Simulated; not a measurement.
Run report: Ge, band-structure calculation (part 2 of 2)

Ge (4 atoms in the cell); DFT, PBE0, plane waves, PAW, no spin polarisation; cutoff 420 eV, 6×6×4 k-mesh, fixed occupations. The structure was built on a prototype by a generator. The geometry comes from this level: r2SCAN.

Geometry of the input (Å; fractional positions):
```
3.9976  0.0000  0.0000
-1.9988  3.4620  0.0000
0.0000  0.0000  6.5928
Ge 0.3333  0.6667  0.0004
Ge 0.6667  0.3333  0.5004
Ge 0.3333  0.6667  0.3746
Ge 0.6667  0.3333  0.8746
```

## File bands.tsv
```
# k_distance	band_0	band_1	band_2	band_3	band_4	band_5	band_6	band_7	band_8	band_9	band_10	band_11	band_12	band_13	band_14	band_15	band_16	band_17	band_18	band_19	band_20	band_21	band_22	band_23	band_24	band_25	band_26	band_27	band_28	band_29	band_30	band_31	band_32
# fermi_ev = 8.041361
# lock_threshold_ev = 1e-6
# [0, 0, 0] at k_distance = 0.000000
# [0.5, 0, 0] at k_distance = 0.907441
# [0.3333333333, 0.3333333333, 0] at k_distance = 1.431352
# [0, 0, 0.5] at k_distance = 2.582438
# [0.5, 0, 0.5] at k_distance = 3.489879
# [0.3333333333, 0.3333333333, 0.5] at k_distance = 4.013790
# [0, 0, 0.05] at k_distance = 5.145982
# [0, 0, 0.15] at k_distance = 5.241285
# levels_relative_to = fermi_ev
# free_energy_ev = -17183.303681
# largest_residual_norms_ev = 6.567e-4 6.676e-4 4.242e-4 4.865e-4 4.793e-4 4.124e-4 3.502e-4 3.508e-4 5.398e-4 5.402e-4 3.972e-4 4.011e-4 5.260e-4 3.437e-4 3.727e-4 2.435e-4 3.183e-4 3.184e-4 3.383e-4 3.386e-4 3.188e-4 4.590e-4 5.692e-4 6.267e-4 4.691e-4 7.648e-4 4.801e-4 7.567e-4 1.188e-3 5.663e-4 1.265e-3 1.266e-3 1.266e-3
0.000000	-28.267468	-28.267468	-28.231576	-28.228126	-28.228126	-28.218898	-28.202727	-28.202727	-28.149854	-28.149854	-28.024622	-28.024622	-28.015208	-28.000741	-27.994847	-27.994847	-27.973085	-27.973085	-27.947175	-27.947175	-14.326271	-12.036854	-8.581823	-1.774112	-1.774112	-0.266781	0.000000	0.000000	0.979304	1.259535	3.407182	3.407182	3.968851
0.907441	-28.283574	-28.276889	-28.275734	-28.249945	-28.203603	-28.185019	-28.156675	-28.123986	-28.106503	-28.094816	-28.093380	-28.086742	-28.082175	-28.024363	-28.011753	-28.010393	-27.956911	-27.939965	-27.930138	-27.927468	-12.119296	-10.286540	-9.665034	-7.566927	-5.229229	-3.544140	-3.214841	-1.739630	1.541084	2.862618	4.705369	4.939333	5.709487
1.431352	-28.292654	-28.281476	-28.281476	-28.271483	-28.147950	-28.147950	-28.145065	-28.112842	-28.104073	-28.104073	-28.083360	-28.083360	-28.074391	-28.074391	-28.060810	-28.044672	-27.931946	-27.930856	-27.930856	-27.913300	-11.089010	-11.089010	-8.492484	-8.492484	-5.678915	-3.978863	-3.978863	-3.697971	2.465809	6.117383	6.117383	6.621571	6.621571
2.582438	-28.251790	-28.251790	-28.251790	-28.251790	-28.224057	-28.224057	-28.174703	-28.174703	-28.174703	-28.174703	-28.009184	-28.009184	-28.007701	-28.007701	-28.007701	-28.007701	-27.959833	-27.959833	-27.959833	-27.959833	-13.513059	-13.513059	-5.363728	-5.363728	-1.076971	-1.076971	-1.076971	-1.076971	1.819072	1.819072	4.594701	4.594701	4.594701
3.489879	-28.264750	-28.264750	-28.263097	-28.263097	-28.206309	-28.206309	-28.163795	-28.163795	-28.131438	-28.131438	-28.043266	-28.043266	-28.026723	-28.026723	-28.016879	-28.016879	-27.951365	-27.951365	-27.942484	-27.942484	-11.410002	-11.410002	-8.846907	-8.846907	-2.902172	-2.902172	-2.810758	-2.810758	1.560138	1.560138	3.207440	3.207440	7.566022
4.013790	-28.282714	-28.282714	-28.262833	-28.262833	-28.195356	-28.195356	-28.129340	-28.129340	-28.103532	-28.103532	-28.087102	-28.087102	-28.051846	-28.051846	-28.021786	-28.021786	-27.951592	-27.951592	-27.922524	-27.922524	-10.853930	-10.853930	-9.161954	-9.161954	-4.898293	-4.898293	-2.355565	-2.355565	2.375904	2.375904	5.330962	5.330962	7.301105
5.145982	-28.267297	-28.267297	-28.231470	-28.228620	-28.228620	-28.218953	-28.202207	-28.202207	-28.150189	-28.150189	-28.024380	-28.024380	-28.015144	-28.000866	-27.994985	-27.994985	-27.972924	-27.972924	-27.947331	-27.947331	-14.317905	-12.067595	-8.533412	-1.766685	-1.766685	-0.486499	-0.018599	-0.018599	0.988039	1.457806	3.425376	3.425376	3.957196
5.241285	-28.265906	-28.265906	-28.232024	-28.232024	-28.230648	-28.219373	-28.198542	-28.198542	-28.152745	-28.152745	-28.022495	-28.022495	-28.014658	-28.001806	-27.996078	-27.996078	-27.971638	-27.971638	-27.948524	-27.948524	-14.250992	-12.286261	-8.173276	-1.707500	-1.707500	-1.514821	-0.156915	-0.156915	1.057874	2.235317	3.561902	3.561902	3.974419
```

## File rho_z.tsv
```
# z_ang	rho[e/angstrom^3]
# format = dft-planar-average/11
# lattice	3.997615188	-0.000000000	0.000000000
# lattice	-1.998807594	3.462036307	0.000000000
# lattice	0.000000000	0.000000000	6.592819495
# sites	4
# site	32	0.000000000	2.308024205	0.002436690
# site	32	1.998807594	1.154012102	3.298846438
# site	32	0.000000000	2.308024205	2.469870620
# site	32	1.998807594	1.154012102	5.766280368
0.000000	1.474069e0
0.146507	1.199656e0
0.293014	7.147898e-1
0.439521	3.789818e-1
0.586028	2.245937e-1
0.732535	1.582078e-1
0.879043	1.264358e-1
1.025550	1.105403e-1
1.172057	1.034960e-1
1.318564	1.039474e-1
1.465071	1.119914e-1
1.611578	1.292883e-1
1.758085	1.640181e-1
1.904592	2.373532e-1
2.051099	4.092701e-1
2.197606	7.714574e-1
2.344114	1.255201e0
2.490621	1.473935e0
2.637128	1.225429e0
2.783635	8.719762e-1
2.930142	8.022925e-1
3.076649	1.077863e0
3.223156	1.425398e0
3.369663	1.391712e0
3.516170	9.540953e-1
3.662677	5.196310e-1
3.809185	2.851760e-1
3.955692	1.850247e-1
4.102199	1.395257e-1
4.248706	1.171755e-1
4.395213	1.060226e-1
4.541720	1.028281e-1
4.688227	1.069619e-1
4.834734	1.192094e-1
4.981241	1.435922e-1
5.127748	1.934702e-1
5.274256	3.049685e-1
5.420763	5.633052e-1
5.567270	1.016993e0
5.713777	1.424217e0
5.860284	1.394985e0
6.006791	1.030411e0
6.153298	7.903563e-1
6.299805	9.055192e-1
6.446312	1.272916e0
```

## File v_z.tsv
```
# z_ang	v_es[eV]	v_tot[eV]
# format = dft-planar-average/11
# xc	pbe0
# density_cutoff_ev	1680
# datasets	Ge=:simpson_from_first_knot:soft:fock:shift=0
# lattice	3.997615188	-0.000000000	0.000000000
# lattice	-1.998807594	3.462036307	0.000000000
# lattice	0.000000000	0.000000000	6.592819495
# sites	4
# site	32	0.000000000	2.308024205	0.002436690
# site	32	1.998807594	1.154012102	3.298846438
# site	32	0.000000000	2.308024205	2.469870620
# site	32	1.998807594	1.154012102	5.766280368
0.000000	5.796245e-1	-8.142196e0
0.146507	1.794793e0	-6.544267e0
0.293014	3.069587e0	-4.788277e0
0.439521	4.480983e0	-2.810344e0
0.586028	6.014581e0	-6.807017e-1
0.732535	7.607128e0	1.411510e0
0.879043	9.016792e0	3.180000e0
1.025550	9.913658e0	4.252434e0
1.172057	1.029811e1	4.607988e0
1.318564	1.027322e1	4.590134e0
1.465071	9.832759e0	4.163144e0
1.611578	8.864047e0	2.990271e0
1.758085	7.410485e0	1.160317e0
1.904592	5.817548e0	-9.493558e-1
2.051099	4.297040e0	-3.068967e0
2.197606	2.903565e0	-5.019192e0
2.344114	1.641084e0	-6.751906e0
2.490621	4.330531e-1	-8.327849e0
2.637128	-5.769443e-1	-9.584866e0
2.783635	-1.135424e0	-1.030343e1
2.930142	-1.220634e0	-1.041996e1
3.076649	-8.445393e-1	-9.922296e0
3.223156	1.350741e-2	-8.852642e0
3.369663	1.182305e0	-7.362806e0
3.516170	2.418659e0	-5.690576e0
3.662677	3.757425e0	-3.826960e0
3.809185	5.234924e0	-1.754200e0
3.955692	6.812152e0	3.845637e-1
4.102199	8.359433e0	2.360472e0
4.248706	9.538104e0	3.819066e0
4.395213	1.016034e1	4.498240e0
4.541720	1.033540e1	4.632872e0
4.688227	1.010950e1	4.451856e0
4.834734	9.421658e0	3.678282e0
4.981241	8.178192e0	2.133204e0
5.127748	6.611888e0	1.205489e-1
5.274256	5.043851e0	-2.020797e0
5.420763	3.581932e0	-4.072870e0
5.567270	2.260787e0	-5.907931e0
5.713777	1.030168e0	-7.562092e0
5.860284	-1.171734e-1	-9.014700e0
6.006791	-9.181100e-1	-1.001682e1
6.153298	-1.234733e0	-1.043952e1
6.299805	-1.092429e0	-1.024564e1
6.446312	-4.724478e-1	-9.454780e0
```

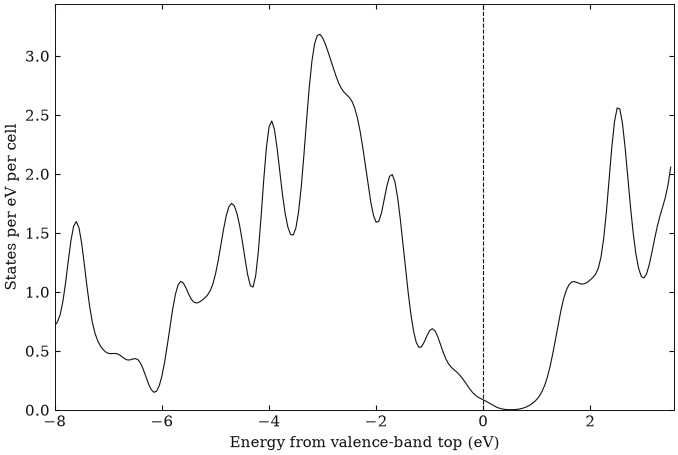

Fig. 1: Density of states (the curve is built from the levels of the k mesh with Gaussians 0.4 eV wide, which also blur the band edges), with energies from the valence-band top. There is a gap of 0.98 eV on the k-point mesh. Small ripples come from the finite k-point mesh.

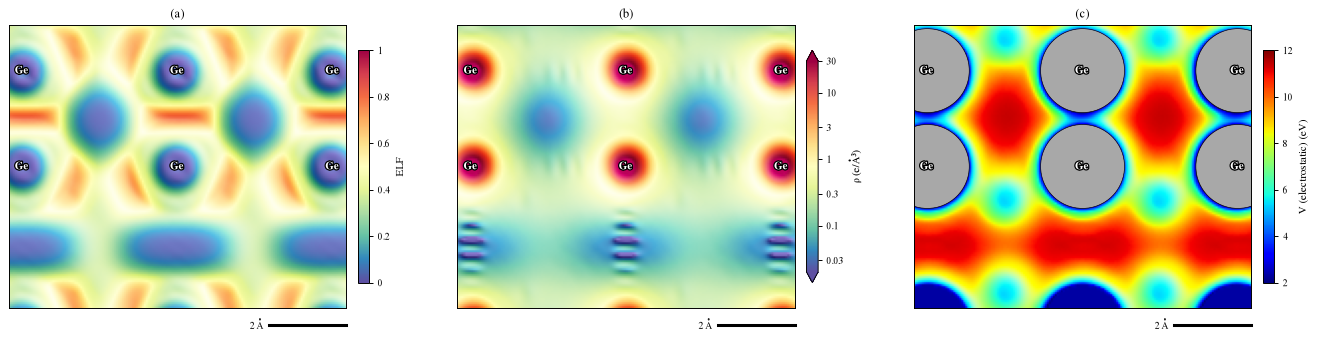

Fig. 2: (a) electron localisation function; (b) valence pseudo-density; (c) electrostatic potential (local pseudopotential plus Hartree) felt by an electron on the (100) plane of the conventional cell. Grey discs, where drawn, cover atomic cores. The density dies away to nearly zero in the voids. Outside the cores the potential energy rises away from the atoms and is highest about 2.3 Å from the nearest atoms; outside the discs it spans about 9 eV, and its zero is arbitrary. The plotted fields are those of the smooth pseudo-waves, so they aren't physical inside the PAW spheres.

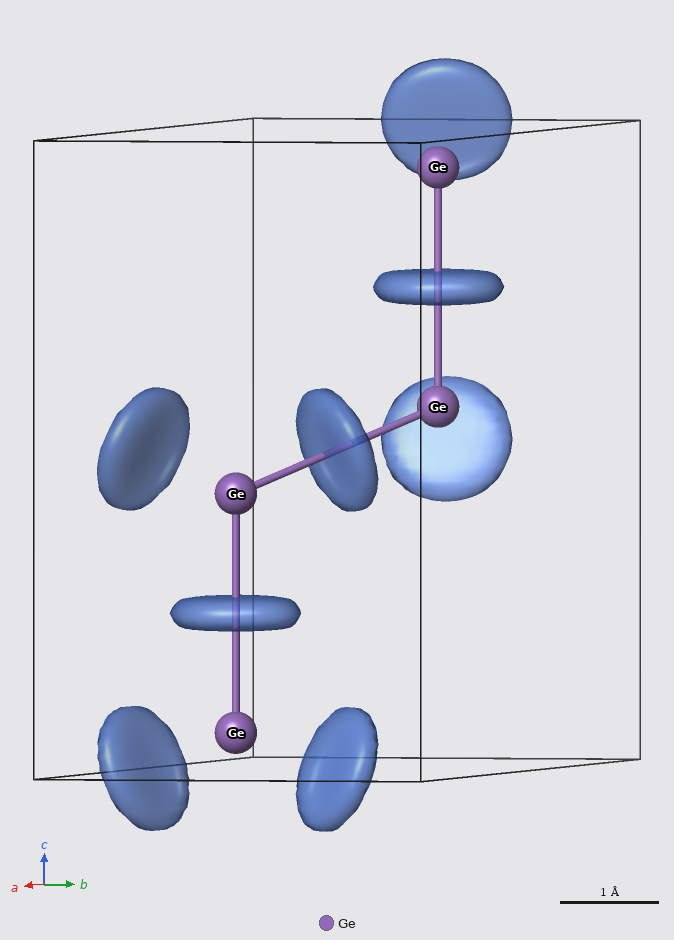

Fig. 3: Isosurface of the electron localisation function at 0.7 (blue), seen at an oblique angle. Only the valence region is drawn (cores and ρ < 0.01 e/Å³ removed). Sticks mark near contacts. The outline is the cell set on symmetry axes.

## Summary

| quantity | value |
| --- | --- |
| outcome | converged |
| space group (tolerance 0.01 Å) | P6₃/mmc (194) |
| electrons treated | 56 |
| free energy | −17183.3037 eV |
| Fermi energy | 8.041 eV |
| gap on the k-point mesh | 0.98 eV |
| pressure | 0.18 GPa |
| largest force (length of the vector) | 0.006 eV/Å |
| hardware | 2 threads of Arm Neoverse V2, 24 GiB of memory available, shared host |
| wall time | 3.2 min (CPU time 6.2 min) |
| peak memory | 1.8 GiB |

The program warns: the exchange loop's threshold is looser than advised for the stress; the SCF threshold is looser than advised for the printed stress.
